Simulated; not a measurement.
The compound is KYbO2 (space group R-3m, No. 166), taken as coordinates from a relaxation at fixed volume with the program, DFT PBEsol, scalar-relativistic, plane waves, PAW; the starting structure was generated, so it need not be a known form of this composition.

```
CELL_PARAMETERS angstrom
3.40189 0.00000 0.00000
-1.70094 2.94612 0.00000
0.00000 0.00000 18.50962
ATOMIC_POSITIONS crystal
K 0.66667 0.33333 0.83333
Yb 0.00000 0.00000 0.00000
O 0.33333 0.66667 0.93869
O 0.00000 0.00000 0.72797
K 0.33333 0.66667 0.16667
Yb 0.66667 0.33333 0.33333
O 0.00000 0.00000 0.27203
O 0.66667 0.33333 0.06131
K 0.00000 0.00000 0.50000
Yb 0.33333 0.66667 0.66667
O 0.66667 0.33333 0.60536
O 0.33333 0.66667 0.39464
```

Bonds are taken as K–O below 3.1 Å and O–Yb below 2.6 Å. Atoms with one bond or none are removed and atoms with two bonds are replaced by edges, until no such atom is left.

Derive the underlying net.

The result is a uninodal 6-connected, three-periodic net: K, Yb and O are 6-connected nodes. It is the pcu net, known from NaCl, ReO3 and the B-X framework of perovskite. It is a single net, without interpenetration.

```tsv
node	links	point symbol	coordination sequence
K, Yb and O	6	4^12.6^3	6 18 38 66 102
```

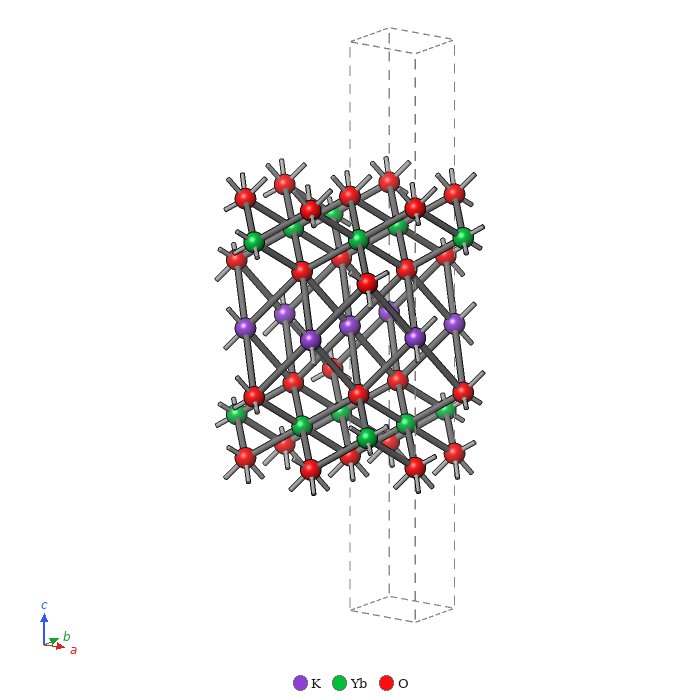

Nodes are coloured by element. Edges to nodes outside the piece are drawn as stubs.

Cost: the PBEsol fixed-volume relaxation behind this (4 atoms in its input) took 65 s of wall time on 4 threads (processor not recorded). The program was a development build.
